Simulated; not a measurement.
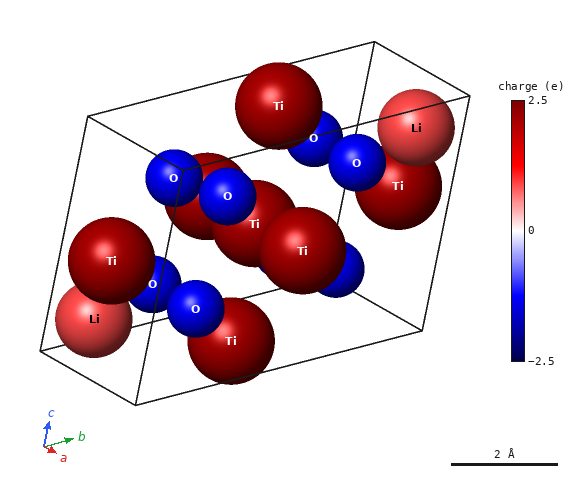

An orthographic spheres-only view of the structure, slightly off an axis. The simulation cell is drawn as a box. The atoms of this LiTi₂O₄ cell are coloured by their Bader charge.

Level of theory and settings: DFT, PAW plane waves, PBE, plane-wave cutoff 420 eV, the zone sampled with 7×7×7 points, Fermi-Dirac smearing of 0.1 eV, no spin polarisation. The pressure of the cell is 12 GPa.

> Interpret the colouring.

Most positive: Ti; most negative: O. Charges: about Li +0.9 e; Ti +2.1 e; O -1.3 e.

The geometry is that of a generated cell, made by putting these elements into a known structure type (the compound may or may not exist in this form), without relaxation. The program was used for an electronic-structure calculation on it.

At this level of theory the cell isn't at rest (compressed, at 12 GPa), so its distances can differ from those at equilibrium, the more so the softer the solid.

The run behind this (14 atoms in its input) took 91 s of wall time on one thread (processor not recorded). The program was a development build.
